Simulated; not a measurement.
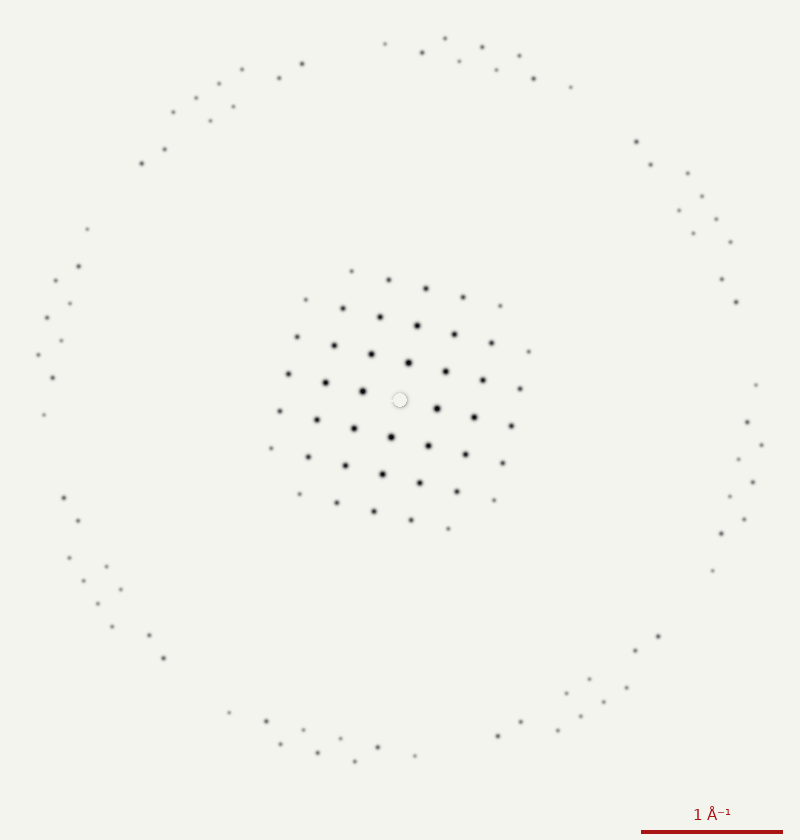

Wide-angle electron diffraction pattern, simulated kinematically at 60 kV (λ = 0.0487 Å, B = 0.2 Å², logarithmic intensity scale). The centre holds the zero-order Laue zone; the ring outside it is the first higher-order Laue zone that is excited.

Crystal: LaVO4, space group I4_1/amd (No. 141), a = 7.353 Å, c = 6.444 Å, zone axis [001]. Structure: the geometry relaxed with DFT, PAW plane waves, lda; the starting structure was generated, so it need not be a known form of this composition.

What radius does the first ring have, and which layer is it?

The repeat along [001] is 6.444 Å. The first occupied layer is hu + kv + lw = 1, H = 1/6.444 = 0.1552 Å⁻¹ above the zero layer, and the ring has radius G ≈ (2H/λ)^½ = 2.52 Å⁻¹.

What symmetry do the zero layer and the whole pattern have?

Zero layer: 4mm. With the outer ring, and with Friedel's law holding in this kinematic picture: 4mm.

The run behind this (12 atoms in its input) took 93 s on 2 threads of Arm Neoverse V2, with a peak memory of 0.55 GiB. The host was shared with other jobs. The program was a development build.
